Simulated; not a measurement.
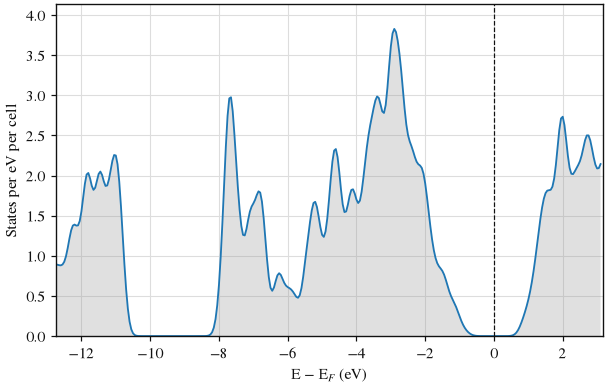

What does this figure show?

Density of states of GaP, space group P2_1 (No. 4), 4 atoms in the cell, wurtzite type, shear (xy) strain +2.7%. DFT, r2SCAN, plane waves, PAW, no spin polarisation, 12×12×4 k mesh. Energies are counted from the Fermi level, put mid-gap where there is a gap. The curve is built from the levels of the k mesh with Gaussians 0.3 eV wide, which also blur the band edges.

There is a gap; over the k points computed it is 1.50 eV (indirect; the smallest direct gap is 1.63 eV). The upper group of valence states starts about 7.3 eV under the valence-band top (which lies at −0.7 eV on this axis), with a gap beneath it; it holds about 12 electrons a cell. Within the window shown, the tallest peak of the filled states lies 2.1 eV under the valence-band top, at about 3.8 states per eV and cell.

The r2SCAN single point behind this (4 atoms in its input) took 26 s on 4 threads (processor not recorded). The program was a development build.
